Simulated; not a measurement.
Run report: Sr2ZrO4, band-structure calculation (part 2 of 2)

Continued. System: Sr2ZrO4 (7 atoms in the cell). Method: DFT, r2SCAN+rVV10, plane waves, PAW, no spin polarisation; cutoff 500 eV, 6×8×6 k-mesh, Fermi–Dirac smearing of 0.03 eV. The structure was built on a prototype by a generator; it need not be a known phase. The geometry comes from this level: r2scan-rvv10.

Geometry of the input (Å; fractional positions):
```
6.1441  0.0000  0.0184
0.0000  3.3085  0.0000
-0.0186  0.0000  5.9719
Sr 0.5715  0.5000  0.6991
Sr 1.0714  0.5000  0.3410
Zr 0.5714  0.0000  0.2036
O  0.7867  0.0000  0.4690
O  0.7693  0.5000  1.0759
O  0.3736  0.5000  0.0759
O  0.3561  0.0000  0.4690
```

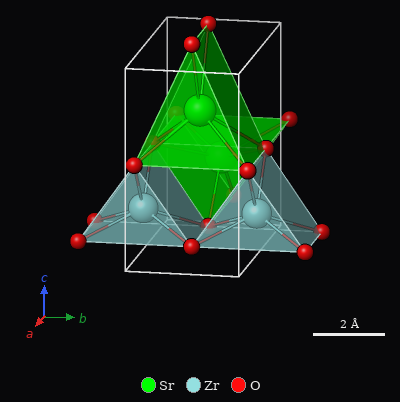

**Figure 1.** The structure as given in the input (polyhedral view of the cell of the calculation, seen slightly off an axis; polyhedra are completed across the faces of the cell). An atom can appear more than once, as a periodic image.

### File bands.tsv, continued
```
2.410423	-50.694525	-35.852458	-35.107988	-28.393030	-28.230105	-27.834495	-19.666448	-19.098195	-19.097759	-18.372131	-16.975862	-16.647657	-16.641860	-16.263516	-16.215664	-15.813577	-4.990393	-4.692646	-4.201368	-4.187230	-4.000875	-3.596388	-3.209302	-3.196484	-3.054746	-2.852284	-2.562246	-2.040527	2.328501	3.211392	3.488030	4.105477	4.359179
2.936479	-50.694498	-35.854653	-35.107945	-28.377434	-28.229423	-27.834318	-20.026999	-19.250717	-18.541189	-18.098694	-17.084137	-16.979024	-16.856660	-16.215586	-16.173508	-15.567230	-5.021827	-4.217262	-4.182490	-4.156517	-4.094229	-3.641694	-3.429896	-3.398778	-3.211752	-2.705006	-2.619174	-1.855081	2.106228	3.048644	3.303986	4.191984	4.717348
3.886031	-50.654041	-35.730350	-34.984268	-28.503286	-28.298125	-28.075871	-19.391998	-19.080013	-18.777424	-18.709413	-17.206363	-17.065021	-16.955720	-16.580461	-16.294963	-16.164802	-4.804363	-4.774745	-4.590654	-4.451874	-4.346342	-3.756836	-3.693027	-2.950805	-2.842512	-2.618134	-2.518466	-1.960136	2.110166	2.839987	4.527382	4.548467	4.771898
4.397351	-50.654037	-35.730587	-34.984345	-28.500426	-28.298672	-28.074302	-19.647049	-18.769029	-18.715641	-18.520852	-17.759684	-17.174959	-17.064837	-16.336577	-16.188704	-16.017948	-5.434888	-4.903924	-4.330170	-4.219918	-3.990971	-3.840554	-3.651826	-3.052379	-2.921308	-2.509717	-2.450139	-1.797302	1.865913	2.536273	4.131698	4.765704	5.126553
5.346903	-50.694508	-35.855118	-35.106297	-28.376636	-28.238752	-27.834393	-19.682827	-19.349349	-18.789827	-18.426075	-16.980626	-16.749938	-16.673011	-16.316383	-16.212058	-15.582403	-5.134957	-4.874486	-4.279681	-4.162660	-4.113002	-3.770279	-3.401755	-2.941539	-2.753693	-2.749343	-2.254943	-1.671117	1.957558	2.469547	3.616529	3.838876	4.574214
```

### File rho_z.tsv
```
# z_ang	rho[e/angstrom^3]
# format = dft-planar-average/11
# lattice	6.144064642	0.000000000	0.018363151
# lattice	0.000000000	3.308499678	0.000000000
# lattice	-0.018646673	0.000000000	5.971944189
# sites	7
# site	38	3.498199657	1.654249839	4.185604271
# site	38	6.576546526	1.654249839	2.055833682
# site	40	3.506898940	0.000000000	1.226587639
# site	8	4.825092507	0.000000000	2.815168896
# site	8	4.706292249	1.654249839	6.439051832
# site	8	2.293978436	1.654249839	0.459851363
# site	8	2.179120565	0.000000000	2.807110670
0.000000	3.610114e-1
0.119439	4.997389e-1
0.238879	6.387845e-1
0.358318	7.502678e-1
0.477758	8.175417e-1
0.597197	8.355579e-1
0.716637	8.079273e-1
0.836076	7.489012e-1
0.955516	6.819992e-1
1.074955	6.299442e-1
1.194395	6.031805e-1
1.313834	5.992796e-1
1.433274	6.063797e-1
1.552713	6.064878e-1
1.672153	5.881630e-1
1.791592	5.558832e-1
1.911031	5.270962e-1
2.030471	5.209599e-1
2.149910	5.472599e-1
2.269350	6.065563e-1
2.388789	6.892731e-1
2.508229	7.722972e-1
2.627668	8.275749e-1
2.747108	8.353542e-1
2.866547	7.895048e-1
2.985987	6.951673e-1
3.105426	5.698589e-1
3.224866	4.443727e-1
3.344305	3.508257e-1
3.463745	3.036442e-1
3.583184	2.941563e-1
3.702623	3.044751e-1
3.822063	3.182319e-1
3.941502	3.251874e-1
4.060942	3.247647e-1
4.180381	3.212299e-1
4.299821	3.156477e-1
4.419260	3.025307e-1
4.538700	2.747972e-1
4.658139	2.314559e-1
4.777579	1.799406e-1
4.897018	1.314760e-1
5.016458	9.461670e-2
5.135897	7.269705e-2
5.255337	6.513561e-2
5.374776	7.039797e-2
5.494215	8.795844e-2
5.613655	1.199391e-1
5.733094	1.708145e-1
5.852534	2.486426e-1
```

### File v_z.tsv
```
# z_ang	v_es[eV]	v_tot[eV]
# format = dft-planar-average/11
# xc	r2scan
# density_cutoff_ev	2500
# datasets	Sr=:simpson_from_first_knot:soft:shift=0	Zr=:simpson_from_first_knot:soft:shift=0	O=:simpson_from_first_knot:soft:shift=0
# lattice	6.144064642	0.000000000	0.018363151
# lattice	0.000000000	3.308499678	0.000000000
# lattice	-0.018646673	0.000000000	5.971944189
# sites	7
# site	38	3.498199657	1.654249839	4.185604271
# site	38	6.576546526	1.654249839	2.055833682
# site	40	3.506898940	0.000000000	1.226587639
# site	8	4.825092507	0.000000000	2.815168896
# site	8	4.706292249	1.654249839	6.439051832
# site	8	2.293978436	1.654249839	0.459851363
# site	8	2.179120565	0.000000000	2.807110670
0.000000	8.335064e0	-1.116722e0
0.119439	6.682037e0	-3.522489e0
0.238879	5.018205e0	-5.844800e0
0.358318	3.467041e0	-7.958021e0
0.477758	2.114336e0	-9.792690e0
0.597197	1.030282e0	-1.124896e1
0.716637	2.577605e-1	-1.222889e1
0.836076	-2.316055e-1	-1.261443e1
0.955516	-4.514430e-1	-1.259173e1
1.074955	-4.747713e-1	-1.243261e1
1.194395	-8.279745e-1	-1.261548e1
1.313834	-1.646287e0	-1.333120e1
1.433274	-2.571952e0	-1.420918e1
1.552713	-3.518285e0	-1.513411e1
1.672153	-4.313865e0	-1.593634e1
1.791592	-4.742721e0	-1.639954e1
1.911031	-4.685557e0	-1.644023e1
2.030471	-4.094645e0	-1.601669e1
2.149910	-3.377003e0	-1.552502e1
2.269350	-2.764040e0	-1.530068e1
2.388789	-1.908588e0	-1.478057e1
2.508229	-8.384705e-1	-1.386795e1
2.627668	2.534054e-1	-1.269465e1
2.747108	1.299816e0	-1.134553e1
2.866547	2.322002e0	-9.918960e0
2.985987	3.375841e0	-8.343019e0
3.105426	4.484987e0	-6.685824e0
3.224866	5.558389e0	-5.023252e0
3.344305	6.419685e0	-3.624251e0
3.463745	6.653223e0	-2.968068e0
3.583184	5.738025e0	-3.555647e0
3.702623	4.040907e0	-4.966644e0
3.822063	2.177107e0	-6.560739e0
3.941502	4.796859e-1	-8.008161e0
4.060942	-6.913110e-1	-8.931805e0
4.180381	-1.120446e0	-9.155699e0
4.299821	-7.178243e-1	-8.619142e0
4.419260	4.397083e-1	-7.342644e0
4.538700	2.151507e0	-5.393279e0
4.658139	4.113799e0	-3.106112e0
4.777579	6.007913e0	-8.331227e-1
4.897018	7.591917e0	1.243158e0
5.016458	8.780206e0	2.936096e0
5.135897	9.645134e0	4.211333e0
5.255337	1.030418e1	4.928572e0
5.374776	1.081908e1	5.046910e0
5.494215	1.114246e1	4.825127e0
5.613655	1.127676e1	4.291861e0
5.733094	1.099687e1	3.207390e0
5.852534	9.898738e0	1.273536e0
```

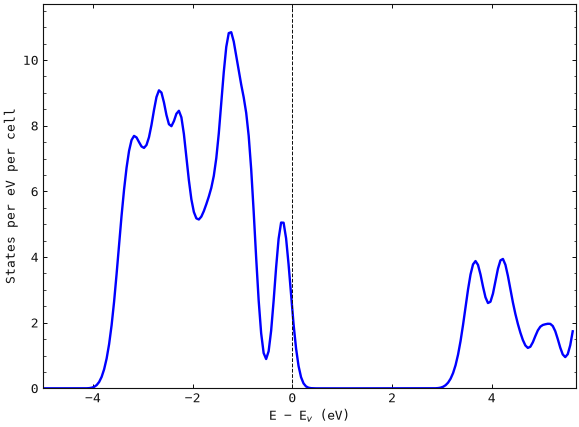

**Figure 2.** Density of states (the curve is built from the levels of the k mesh with Gaussians 0.3 eV wide, which also blur the band edges), with energies from the valence-band top. There is a gap of 3.18 eV on the k-point mesh. Small ripples come from the finite k-point mesh.

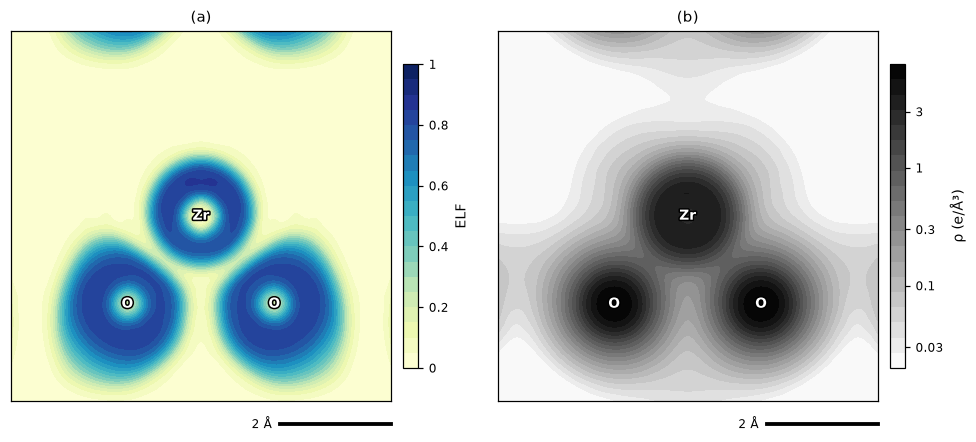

**Figure 3.** (a) electron localisation function; (b) valence pseudo-density on the (100) plane of the conventional cell. Zr–O (2.06 Å): the density is about 0.75 e/Å³ at the midpoint; the ELF peaks at about 0.80 in the valence shell of O, 0.6 Å from its nucleus, and drops to about 0.25 between the two atoms. Away from the nuclei the density in this plane falls to 0.003 e/Å³ at its lowest. The strong features right at Zr lie inside the PAW spheres (semicore, d or f shells) and say nothing about bonding. In a PAW calculation such maps are meaningful between the atoms, not at the nuclei.

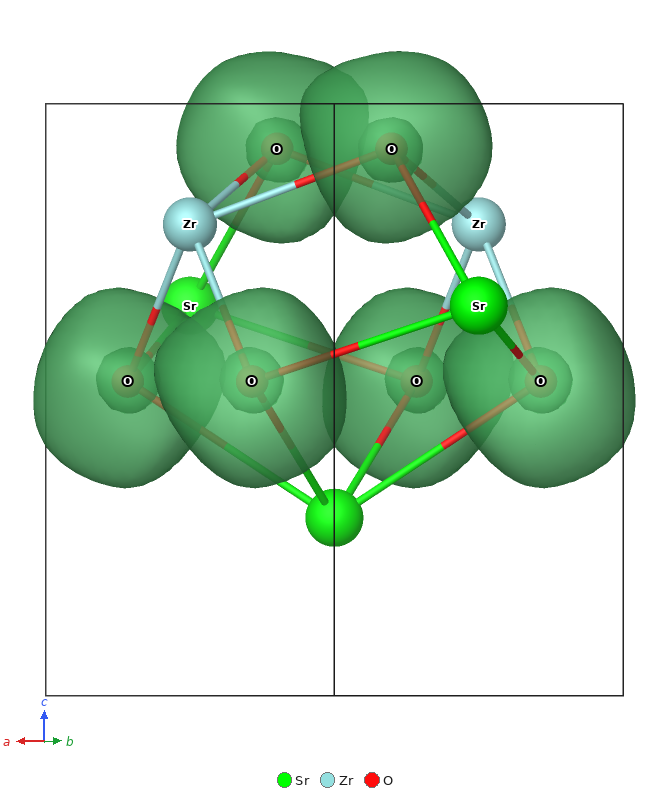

**Figure 4.** Isosurface of the ELF at 0.65 (green), seen along [110]. Core shells and regions of very low density are left out. Sticks mark near contacts. The outline is the cell set on symmetry axes. Profiles from the grid: Zr–O (2.06 Å): the ELF peaks at about 0.80 in the valence shell of O, 0.6 Å from its nucleus, and drops to about 0.25 between the two atoms. Sr–O (2.44 Å): the ELF is about 0.10 at the midpoint, which marks ionic bonding with no shared pair.

Cost: the r2SCAN+rVV10 single point behind this (7 atoms in its input) took 24 s (wall time) on 4 threads of Intel Xeon Platinum 8488C (Sapphire Rapids), with a peak memory of 0.98 GiB. Launch command: `dft run input.yaml --threads 4 --pin off --max-ram 4608MiB --backend cpu --events-out ev --progress --plain --runs-dir out`. The host was shared, and the program was a development build.
